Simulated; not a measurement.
Run report: InGaN2, band-structure calculation (part 1 of 2)

The run: band-structure calculation of InGaN2 (P3m1, 8 atoms in the cell). Method and program: DFT, HSE06, plane waves, PAW, no spin polarisation (unnamed code).

The structure was built on a prototype by a generator; it need not be a known phase. The geometry comes from this level: r2SCAN. Figures and captions count atoms from 1; the log counts them from 0 in places.

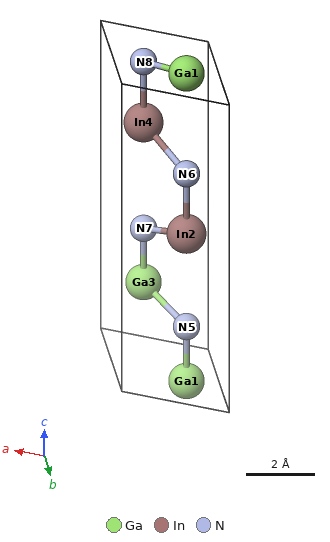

Figure 1. The structure as given in the input (ball-and-stick view of the cell of the calculation, seen at an oblique angle; atoms are numbered from 1 in the order of the input).

Input file
```yaml
crystal:
  lattice:
    - [3.359111139, 0.0, 0.0]
    - [-1.6795555695, 2.9090755805, 0.0]
    - [0.0, 0.0, 11.0118143201]
  atoms:
    - { symbol: Ga, position: [0.3333333333, 0.6666666667, 0.0115127097] }
    - { symbol: In, position: [0.3333333333, 0.6666666667, 0.4898596386] }
    - { symbol: Ga, position: [0.6666666667, 0.3333333333, 0.2412214886] }
    - { symbol: In, position: [0.6666666667, 0.3333333333, 0.7602428086] }
    - { symbol: "N", position: [0.3333333333, 0.6666666667, 0.18812071] }
    - { symbol: "N", position: [0.3333333333, 0.6666666667, 0.6849564621] }
    - { symbol: "N", position: [0.6666666667, 0.3333333333, 0.4159770831] }
    - { symbol: "N", position: [0.6666666667, 0.3333333333, 0.9581090995] }
kpoints:
  mp_grid: { grid: [6, 6, 2] }
  band_path:
    path:
      - [0.0, 0.0, 0.0]
      - [0.5, 0.0, 0.0]
      - [0.3333333333, 0.3333333333, 0.0]
      - [0.0, 0.0, 0.5]
      - [0.5, 0.0, 0.5]
      - [0.3333333333, 0.3333333333, 0.5]
    npoints: 1
hamiltonian:
  xc: hse06
scf:
  occupations: { method: fixed }
  n_extra_bands: 6
output:
  forces: true
  stress: true
  eigenvalues: true
```

Output
```
Warning: output.stress: scf.convergence.dr2_threshold = 1e-7 eV (the SCF's general default) is looser than the 8e-10 eV advised for a printed stress (1e-10 eV for each atom of the cell: 8). What an SCF threshold leaves in a stress goes as its square root, and in the free energy as the threshold itself, and one threshold admits the most on a small cell: of the crystals measured, under no hybrid functional and no lock of the moments, on runs that ended without the residual-converged pass, on stresses that held no estimate of that error, the worst erred by over 100 MPa in a component at 1e-7 eV an atom and by under 5 at 1e-10. Set scf.convergence.dr2_threshold to 8e-10 eV or tighter. The threshold is an SCF's pass mark: one that does not reach it within its budget of iterations ends unconverged, or closes short of it on a stop that the run arms, and scf.convergence.dr2_threshold's page says what that costs each kind of run
Warning: output.stress: scf.exx.energy_threshold = 1e-6 eV is looser than the 8e-8 eV advised for a stress under a hybrid functional (1e-8 eV for each atom of the cell: 8). Every SCF of the exchange loop can meet its threshold on dr2 while the loop round them stops early: no threshold on dr2 bounds what that leaves in the stress. Set scf.exx.energy_threshold to 8e-8 eV or tighter. The threshold is the loop's pass mark: a loop that does not reach it within its budget of cycles ends unconverged, and scf.exx.energy_threshold's page has the law
scf.n_extra_bands = 6 over 36 filled bands (N_el = 72.0): the run solves 42 bands
Engine: dft, x86_64-unknown-linux-gnu
Pseudopotentials: kind: paw
Pseudopotential: Ga, paw, valence charge 13, recommended cutoff 420 eV (normal), Ga.paw
Pseudopotential: In, paw, valence charge 13, recommended cutoff 420 eV (normal), In.paw
Pseudopotential: N, paw, valence charge 5, recommended cutoff 420 eV (normal), N.paw
Functional definition: HSE06
  parameter a = 0.25
  parameter omega = 0.11/bohr
  exchange = pbe_x - a*pbe_x_sr(omega) + a*exact_x_sr(omega)
  correlation = pbe_c
davidson cushion auto → on  (no smearing: the cushion is to keep the highest requested band from converging to the state above it; pin scf.eigensolver.cushion to override)
Crystal: 8 atoms, lattice volume = 107.606 Å³
Basis set: ecut = 420 eV, 2149 PW (Γ), exchange–correlation on 48×48×150 points (8 copies of the dense FFT grid, shifted against one another)
Bands: 42, of which v1, the nominal top of the filled ones, is band 36 counted from 1 (35 counted from 0)
Symmetry: 6 space group operations
Space group: P3m1 (ITA 156), of the structure as read, at distance tolerance 4.8e-5 Å
k-points: 14 of 72 (time reversal used)
Non-local potential: Ga, projectors of the file, l = 0: 2, l = 1: 2, l = 2: 3, l = 3: 1
Non-local potential: In, projectors of the file, l = 0: 2, l = 1: 2, l = 2: 2, l = 3: 2
Non-local potential: N, projectors of the file, l = 0: 2, l = 1: 2, l = 2: 1
PAW form: soft (Blöchl's): semilocal exchange-correlation on the pseudo side does not see the compensation charge
PAW frozen core: Ga, regenerated for the run's functional, and the local potential with it (the file was generated under x = pbe(κ = 0.804, μ = 0.2195149727645171), c = pbe(β = 0.06672455060314922))
PAW frozen core: In, regenerated for the run's functional, and the local potential with it (the file was generated under x = pbe(κ = 0.804, μ = 0.2195149727645171), c = pbe(β = 0.06672455060314922))
PAW frozen core: N, regenerated for the run's functional, and the local potential with it (the file was generated under x = pbe(κ = 0.804, μ = 0.2195149727645171), c = pbe(β = 0.06672455060314922))
PAW one-centre angular grid: Ga, 590 points (default); XC on 64 Gauss nodes
PAW one-centre angular grid: In, 590 points (default); XC on 64 Gauss nodes
PAW one-centre angular grid: N, 110 points (default); XC on 64 Gauss nodes
Initial density: superposition of atomic densities (neutral atoms: chi_scale 0, normalization atom), corrected by the library's trained network
Initial wavefunctions: pseudopotential atomic-orbital guess
Functional: x = pbe(κ = 0.804, μ = 0.2195149727645171), c = pbe(β = 0.06672455060314922), warm-up for x = pbe(κ = 0.804, μ = 0.2195149727645171) + 0.25 (exact − pbe) at short range (hse, ω = 0.20786987370883472 Å⁻¹), c = pbe(β = 0.06672455060314922); HSE06 as pw.x's `hse` composes it (authors' and Libxc's form: `xc: wpbeh`)
SCF iter   1: F=—  HF=-20298.430590 eV  |F-HF|=—  |Δ(HF+E_count)|=         —  Δρ=2.39e-3  dr2=1.20e-2  ethr=1.77e-3  ⟨swp⟩=7.6  Hψ=2776  notcnv=0
preconditioner: auto → none  [insulator: Δε(μ)=0.221 eV  Ē_g=14.994 eV  n_scr=38 (ndim 8)  ℏωp=30.4 eV  f_vac=0.010]
SCF iter   2: F=—  HF=-20298.435289 eV  |F-HF|=—  |Δ(HF+E_count)|=   4.70e-3  Δρ=2.84e-3  dr2=2.18e-2  ethr=1.67e-5  ⟨swp⟩=5.1  Hψ=2042  notcnv=0
iter 3 solved again at ethr=1.63e-6 eV; its pass at ethr=1.67e-5 eV (dr2=1.17e-3 eV) is discarded
SCF iter   3: F=—  HF=-20298.431698 eV  |F-HF|=—  |Δ(HF+E_count)|=   3.59e-3  Δρ=6.88e-4  dr2=1.18e-3  ethr=1.63e-6  ⟨swp⟩=2.9  Hψ=2817  notcnv=0  defer=1
SCF iter   4: F=—  HF=-20298.431608 eV  |F-HF|=—  |Δ(HF+E_count)|=   8.92e-5  Δρ=3.55e-4  dr2=1.11e-4  ethr=1.63e-6  ⟨swp⟩=3.5  Hψ=1408  notcnv=0
SCF iter   5: F=—  HF=-20298.431657 eV  |F-HF|=—  |Δ(HF+E_count)|=   4.89e-5  Δρ=1.39e-4  dr2=1.83e-5  ethr=1.54e-7  ⟨swp⟩=3.4  Hψ=1590  notcnv=0
SCF iter   6: F=-20298.431668 eV  HF=-20298.431668 eV  |F-HF|=2.69e-7  |Δ(HF+E_count)|=   1.08e-5  Δρ=5.59e-5  dr2=4.07e-6  ethr=2.54e-8  ⟨swp⟩=3.9  Hψ=1590  notcnv=0
SCF 1 stopped early in 6 iterations: F = -20298.431668 eV  dr2 = 4.07e-6
  greatest PAW one-centre occupation: 0.995 electrons in one spin orbital (limit 2), on the Ga atom at site 0 (counted from 0), in its partial waves of l = 2
Initial density: handed on by an earlier stage of this run
Initial wavefunctions: those handed on with the density
Functional: x = pbe(κ = 0.804, μ = 0.2195149727645171) + 0.25 (exact − pbe) at short range (hse, ω = 0.20786987370883472 Å⁻¹), c = pbe(β = 0.06672455060314922); HSE06 as pw.x's `hse` composes it (authors' and Libxc's form: `xc: wpbeh`)
Exchange kernel: α = 0.2500, screened, ω = 0.2079 Å⁻¹, Wigner–Seitz truncation, v(0) = 1045.3649 eV·Å³, q-mesh 6×6×2, nearest image of the exchange supercell L = 20.15 Å, pair-density grid 20×20×54, without the augmentation charges, whose exchange is taken in its separable form by FFT convolution over the k-point mesh (sized by the pseudopotential files, 20×20×75 at the most), smooth part of the exact exchange by density-matrix convolution in up to 4.29 GiB of GPU memory as planned if the GPU has room (build and FFT work areas not counted)
Frozen-core exchange: fock
SCF iter   1: F=—  HF=-20307.008970 eV  |F-HF|=—  |Δ(HF+E_count)|=         —  Δρ=1.34e-2  dr2=8.99e-2  ethr=5.65e-8  ⟨swp⟩=10.7  Hψ=4503  notcnv=0
preconditioner: auto → none  [insulator: Δε(μ)=1.254 eV  Ē_g=17.648 eV  n_scr=38 (ndim 8)  ℏωp=30.4 eV  f_vac=0.010]
SCF iter   2: F=—  HF=-20306.973697 eV  |F-HF|=—  |Δ(HF+E_count)|=   3.53e-2  Δρ=4.01e-3  dr2=1.63e-2  ethr=5.65e-8  ⟨swp⟩=7.7  Hψ=3272  notcnv=0  defer=1
SCF iter   3: F=—  HF=-20307.006694 eV  |F-HF|=—  |Δ(HF+E_count)|=   3.30e-2  Δρ=3.60e-3  dr2=1.12e-2  ethr=5.65e-8  ⟨swp⟩=7.1  Hψ=3187  notcnv=0  defer=1
SCF iter   4: F=—  HF=-20307.004913 eV  |F-HF|=—  |Δ(HF+E_count)|=   1.78e-3  Δρ=1.45e-3  dr2=3.51e-3  ethr=5.65e-8  ⟨swp⟩=7.0  Hψ=2847  notcnv=0  defer=1
SCF iter   5: F=—  HF=-20307.004361 eV  |F-HF|=—  |Δ(HF+E_count)|=   5.51e-4  Δρ=6.84e-4  dr2=7.94e-4  ethr=5.65e-8  ⟨swp⟩=6.4  Hψ=2632  notcnv=0
SCF iter   6: F=—  HF=-20307.005058 eV  |F-HF|=—  |Δ(HF+E_count)|=   6.96e-4  Δρ=5.38e-4  dr2=4.70e-4  ethr=5.65e-8  ⟨swp⟩=5.1  Hψ=2330  notcnv=0
SCF iter   7: F=—  HF=-20307.004959 eV  |F-HF|=—  |Δ(HF+E_count)|=   9.82e-5  Δρ=1.57e-4  dr2=6.51e-5  ethr=5.65e-8  ⟨swp⟩=4.1  Hψ=1885  notcnv=0
SCF iter   8: F=-20307.004949 eV  HF=-20307.004950 eV  |F-HF|=1.10e-6  |Δ(HF+E_count)|=   9.34e-6  Δρ=4.34e-5  dr2=5.11e-6  ethr=5.65e-8  ⟨swp⟩=3.2  Hψ=1380  notcnv=0
SCF 2 stopped early in 8 iterations: F = -20307.004949 eV  dr2 = 5.11e-6
  Residual-converged pass: ⟨swp⟩=4.0  Hψ=1949  notcnv=0  max |occ|·‖R‖ = 6.2e-6 eV (tolerance 6.7e-6 eV)  dr2=4.99e-6  dr2_onsite=3.07e-7  max |Δocc| = 0.0e0
  greatest PAW one-centre occupation: 0.996 electrons in one spin orbital (limit 2), on the Ga atom at site 0 (counted from 0), in its partial waves of l = 2
hybrid outer 1: dexx = +3.768e-2 eV, tail = 9.60e-5 eV
Exchange kernel: α = 0.2500, screened, ω = 0.2079 Å⁻¹, Wigner–Seitz truncation, v(0) = 1045.3649 eV·Å³, q-mesh 6×6×2, nearest image of the exchange supercell L = 20.15 Å, pair-density grid 20×20×54, without the augmentation charges, whose exchange is taken in its separable form by FFT convolution over the k-point mesh (sized by the pseudopotential files, 20×20×75 at the most), smooth part of the exact exchange by density-matrix convolution in up to 4.29 GiB of GPU memory as planned if the GPU has room (build and FFT work areas not counted)
Frozen-core exchange: fock
SCF iter   1: F=—  HF=-20307.003760 eV  |F-HF|=—  |Δ(HF+E_count)|=         —  Δρ=7.96e-5  dr2=1.17e-5  ethr=6.67e-7  ⟨swp⟩=3.9  Hψ=1434  notcnv=0
preconditioner: auto → none  [insulator: Δε(μ)=1.297 eV  Ē_g=17.547 eV  n_scr=38 (ndim 8)  ℏωp=30.4 eV  f_vac=0.013]
SCF iter   2: F=—  HF=-20307.003760 eV  |F-HF|=—  |Δ(HF+E_count)|=   2.70e-7  Δρ=1.66e-5  dr2=6.39e-7  ethr=1.40e-8  ⟨swp⟩=4.1  Hψ=1960  notcnv=0
SCF iter   3: F=—  HF=-20307.003762 eV  |F-HF|=—  |Δ(HF+E_count)|=   1.96e-6  Δρ=1.63e-5  dr2=3.58e-7  ethr=4.42e-10  ⟨swp⟩=5.9  Hψ=2081  notcnv=0  defer=2
SCF iter   4: F=—  HF=-20307.003762 eV  |F-HF|=—  |Δ(HF+E_count)|=   7.38e-8  Δρ=4.39e-6  dr2=1.23e-8  ethr=4.42e-10  ⟨swp⟩=3.2  Hψ=1486  notcnv=0
SCF iter   5: F=—  HF=-20307.003762 eV  |F-HF|=—  |Δ(HF+E_count)|=   5.08e-8  Δρ=3.11e-6  dr2=1.17e-8  ethr=9.54e-12  ⟨swp⟩=6.9  Hψ=2334  notcnv=0  defer=11
SCF iter   6: F=-20307.003762 eV  HF=-20307.003762 eV  |F-HF|=1.02e-10  |Δ(HF+E_count)|=   2.33e-9  Δρ=4.96e-7  dr2=3.68e-10  ethr=9.54e-12  ⟨swp⟩=3.9  Hψ=1580  notcnv=0
SCF 3 converged in 6 iterations: F = -20307.003762 eV  dr2 = 3.68e-10
  Residual-converged pass: ⟨swp⟩=3.0  Hψ=1686  notcnv=0  max |occ|·‖R‖ = 5.4e-7 eV (tolerance 6.1e-7 eV)  dr2=3.50e-10  dr2_onsite=2.90e-11  max |Δocc| = 0.0e0
hybrid outer 2: dexx = +1.875e-6 eV, tail = 3.96e-8 eV, Δε = 2.64e-3 eV (about 6.02e-5 eV left of the loop's levels), ΔF = 1.27e-2 eV/Å (tail 1.68e-3)
Exchange kernel: α = 0.2500, screened, ω = 0.2079 Å⁻¹, Wigner–Seitz truncation, v(0) = 1045.3649 eV·Å³, q-mesh 6×6×2, nearest image of the exchange supercell L = 20.15 Å, pair-density grid 20×20×54, without the augmentation charges, whose exchange is taken in its separable form by FFT convolution over the k-point mesh (sized by the pseudopotential files, 20×20×75 at the most), smooth part of the exact exchange by density-matrix convolution in up to 4.29 GiB of GPU memory as planned if the GPU has room (build and FFT work areas not counted)
Frozen-core exchange: fock
SCF iter   1: F=—  HF=-20307.003762 eV  |F-HF|=—  |Δ(HF+E_count)|=         —  Δρ=2.30e-6  dr2=3.05e-9  ethr=2.75e-10  ⟨swp⟩=6.5  Hψ=1540  notcnv=0
preconditioner: auto → none  [insulator: Δε(μ)=1.299 eV  Ē_g=17.547 eV  n_scr=38 (ndim 8)  ℏωp=30.4 eV  f_vac=0.013]
SCF iter   2: F=-20307.003762 eV  HF=-20307.003762 eV  |F-HF|=1.09e-11  |Δ(HF+E_count)|=  7.53e-10  Δρ=5.50e-7  dr2=2.97e-10  ethr=3.59e-12  ⟨swp⟩=4.0  Hψ=2032  notcnv=0
SCF 4 converged in 2 iterations: F = -20307.003762 eV  dr2 = 2.97e-10
  Residual-converged pass: ⟨swp⟩=3.0  Hψ=1300  notcnv=0  max |occ|·‖R‖ = 6.0e-7 eV (tolerance 6.1e-7 eV)  dr2=2.98e-10  dr2_onsite=9.42e-11  max |Δocc| = 0.0e0
```

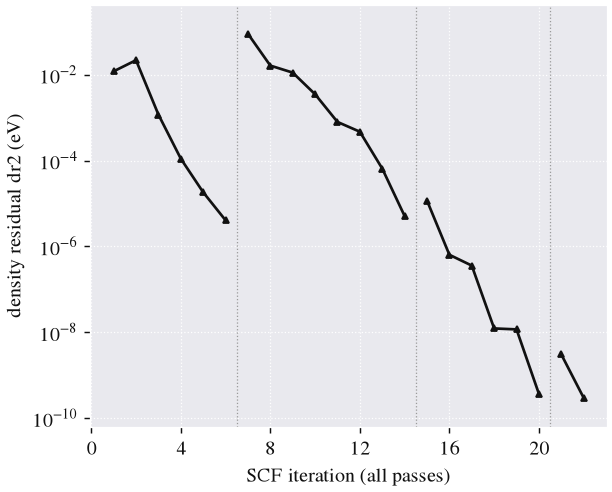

Figure 2. Convergence of the self-consistent field: density residual dr2 against the SCF iteration. The run starts with a semilocal functional; after that each stretch between dotted lines is one SCF of the hybrid functional between two exact rebuilds of the exchange operator by the outer loop. Early passes are stopped at a loose threshold. The passes take 6, 8, 6 and 2 iterations.

Run time: the HSE06 single point behind this (8 atoms in its input) took 62 s on one NVIDIA H100 GPU, with 2 threads of AMD EPYC 7R13 (Zen 3). The host was shared, and the unnamed code was a development build.
